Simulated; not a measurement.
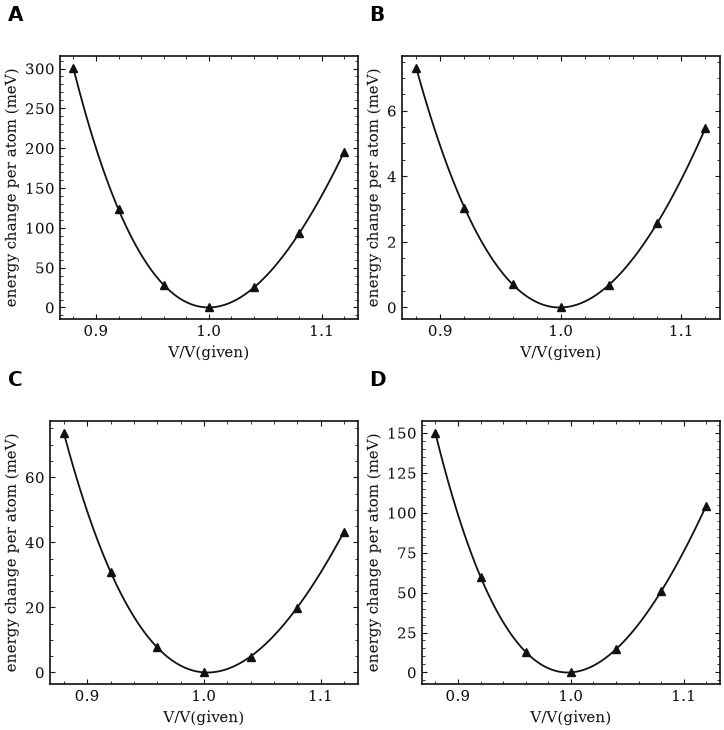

Each panel shows the energy change per atom against V/V(given) for one of these solids: Fe, P6/mmm (No. 191), 10.7 Å³/atom; Li, Fd-3m (No. 227), 27.0 Å³/atom; Re, Fm-3m (No. 225), 15.2 Å³/atom; Sn, P6_3/mmc (No. 194), 28.6 Å³/atom.

Computed with an electronic-structure code: plane-wave DFT, scalar-relativistic PAW made under PBE with cores redone for the functional, no dispersion; the given relaxed cell is scaled uniformly, energy at zero smearing counts from the unscaled cell, pressure at the given Fermi-Dirac smearing is positive in compression. Level: RPBE, no spin polarisation.

Q: Which panel belongs to which solid?

A: A is Re (energy change per atom from 0 meV to 300 meV, V0 15.16 Å³/atom, B0 351 GPa); B is Li (energy change per atom from 0.00 meV to 7.30 meV, V0 27.03 Å³/atom, B0 5.17 GPa); C is Sn (energy change per atom from 0.00 meV to 73.58 meV, V0 28.65 Å³/atom, B0 43.3 GPa); D is Fe (energy change per atom from 0 meV to 150 meV, V0 10.62 Å³/atom, B0 259 GPa).

For Fe, limits of the calculation: held non-magnetic: a magnetic state may lie lower.

Cost: 28 timed runs behind this (RPBE equation of state) needed 0.36 to 4.2 s of wall time each (median 0.78 s), on 2 threads of AMD EPYC 9R45 (Zen 5) or Arm Neoverse V2. The hosts were shared, and the program was a development build.
